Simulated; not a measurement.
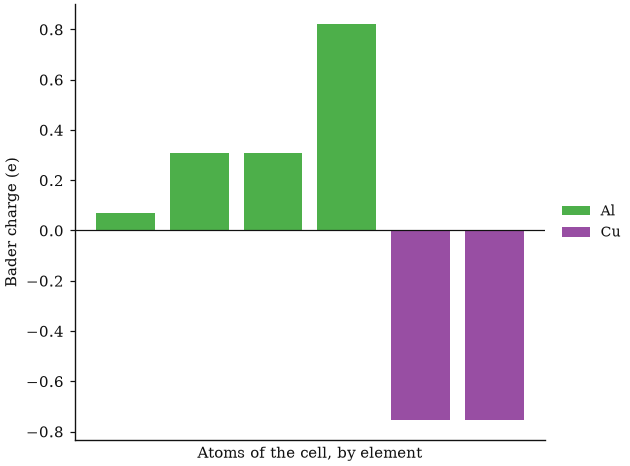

Bader charges of the atoms (positive: electrons lost). System: Al$_{2}$Cu, space group P-6m2, 6 atoms in the cell. Level of theory: DFT PBE, scalar-relativistic, plane waves, PAW, no spin polarisation, 18×18×4 k mesh, 420 eV cutoff.

The Bader charges are Al from +0.07 to +0.82 e and Cu −0.76 e. Electrons move from Al to Cu, 1.5 e a cell. The charges of the Al atoms differ by up to 0.75 e, so they sit on unlike sites.

The structure is an invented one, so it need not be a known or stable phase.

The PBE single point behind this took 90 s (wall time) on one thread of Intel Xeon Platinum 8488C (Sapphire Rapids). Shared host; development build.
